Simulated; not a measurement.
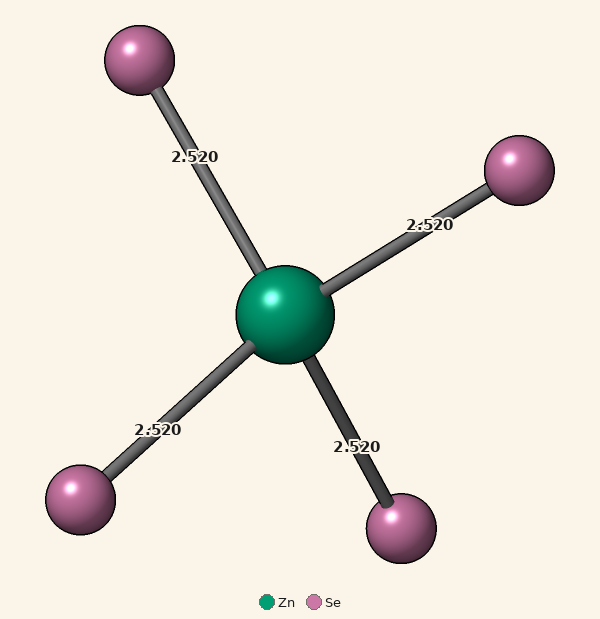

The surroundings of site Zn1 (at 0.000, 0.500, 0.333) in ZnSe (P6_422, No. 181), with bond lengths in Å.

The cell is taken from coordinates from a relaxation with DFT PBE, scalar-relativistic, plane waves, PAW; the starting structure was generated, so it need not be a known form of this composition.

```
CELL_PARAMETERS angstrom
4.01634 0.00000 0.00000
-2.00817 3.47826 0.00000
0.00000 0.00000 9.13917
ATOMIC_POSITIONS crystal
Zn 0.00000 0.50000 0.33333
Zn 0.50000 0.00000 0.00000
Zn 0.50000 0.50000 0.66667
Se 0.50000 0.50000 0.16667
Se 0.00000 0.50000 0.83333
Se 0.50000 0.00000 0.50000
```

Bond valence s = exp((R0 − d)/b), R0 fitted to published crystal structures with b = 0.37 Å; R0 in Å: Zn2+–Se 2.221.

> Calculate the bond-valence sum of Zn1 from the bonds drawn.

4 × 0.446 = 1.78 v.u., against a formal valence of 2: underbonded (bonds long for this ion) by 0.22.

> And over the whole structure?

| site | x, y, z | formal valence | bond-valence sum | difference |
| --- | --- | --- | --- | --- |
| Zn1 | 0.000, 0.500, 0.333 | +2 | 1.84 | -0.16 |
| Se1 | 0.500, 0.500, 0.167 | −2 | 1.84 | -0.16 |

These sums include all anions within 5 Å. The global instability index (root mean square of the differences over all atoms) is 0.16 v.u.: moderate strain, common in real structures. Cells relaxed with PBE tend to have slightly long bonds, which would lower such sums; a cell held at other lengths needn't follow.

The PBE cell relaxation behind this (6 atoms in its input) took 3.1 min of wall time on one thread of Intel Xeon at 2.5 GHz (Skylake/Cascade Lake), with a peak memory of 0.57 GiB. Launch command: `dft run input.yaml --threads 1 --pin off --max-ram 2560MiB --backend cpu --events-out ev --progress --plain --runs-dir out`. The host was shared, so the time is rough. The program was a development build.
